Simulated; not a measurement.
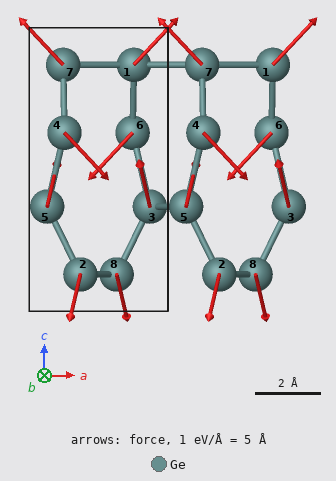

Starting geometry of a crystal of Ge (a generated structure, set up in Ccce) (coarse preliminary run) with the computed forces as red arrows. Style: ball-and-stick. Shown: the cell of the calculation, repeated 2 × 1 × 1 with one cell outlined, along the b axis.

All numbers below come from DFT PBE, scalar-relativistic, plane waves, PAW.

Input
```yaml
crystal:
  lattice:
    - [3.02339939, -3.05876617, 0.0]
    - [3.02339939, 3.05876617, 0.0]
    - [0.0, 0.0, 8.77425865]
  atoms:
    - { symbol: Ge, position: [0.75471793, 0.63045046, 0.86976691] }
    - { symbol: Ge, position: [0.36954954, 0.24528207, 0.13023309] }
    - { symbol: Ge, position: [0.86954954, 0.74528207, 0.36976691] }
    - { symbol: Ge, position: [0.25471793, 0.13045046, 0.63023309] }
    - { symbol: Ge, position: [0.13045046, 0.25471793, 0.36976691] }
    - { symbol: Ge, position: [0.74528207, 0.86954954, 0.63023309] }
    - { symbol: Ge, position: [0.24528207, 0.36954954, 0.86976691] }
    - { symbol: Ge, position: [0.63045046, 0.75471793, 0.13023309] }
basis:
  ecutwfc: 420
kpoints:
  mp_grid: { grid: [4, 4, 2] }
hamiltonian:
  xc: pbe
scf:
  occupations: { method: gaussian, width: 0.1 }
  lower_state_search: "off"
output:
  forces: true
  stress: true
  eigenvalues: true
relax:
  adjacent_minimum: "off"
  f_tol: 0.04
  max_steps: 70
  cell: { stress_tol: 0.4 }
```

Command:
```bash
dft run input.yaml --threads 1 --pin off --max-ram 2560MiB --backend cpu --events-out ev --progress --plain --runs-dir out
```

Q: Is this structure relaxed? If not, where do the atoms go?

A: It isn't relaxed: the largest force vector, on Ge atoms, is 0.41 eV/Å. The final displacements follow the starting forces only in part (cosine between the two patterns 0.59). Over 4 accepted moves (5 points after the start) the energy falls by 142 meV per atom. The largest force component goes from 0.29 to 0.036 eV/Å. The pressure goes from 12.82 to −0.04 GPa. The SCF was repeated once at an unchanged geometry on a basis and grid sized afresh for the cell, which shifted the energy by 1.6 meV per atom at most. The largest moves relative to the cell, 0.11 Å, are those of 8 atoms (Ge1, Ge2, Ge3, Ge4 and others). Ge2 goes roughly along [−2 −1 0]. The drawn cell changes as follows: a = b 4.301 → 4.376 Å (+1.8 %), c 8.774 → 9.612 Å (+9.5 %), γ 90.7° → 93.7°; the volume changes by +13.2 %. Near-neighbour distances that change, for instance: Ge1–Ge6 2.340 → 2.515 Å, Ge1–Ge7 2.450 → 2.605 Å, Ge1–Ge8 2.409 → 2.545 Å, Ge1–Ge7 (another image) 2.401 → 2.528 Å. Among the angles between lasting bonds that change: Ge7–Ge1–Ge7 124.9° → 117.0°, Ge6–Ge1–Ge8 138.6° → 145.3°, Ge6–Ge1–Ge7 100.4° → 96.3°. The space group stays Ccce (No. 68). The run took 57 s on 1 thread of Arm Neoverse V1 (shared host), peak memory 0.46 GiB.
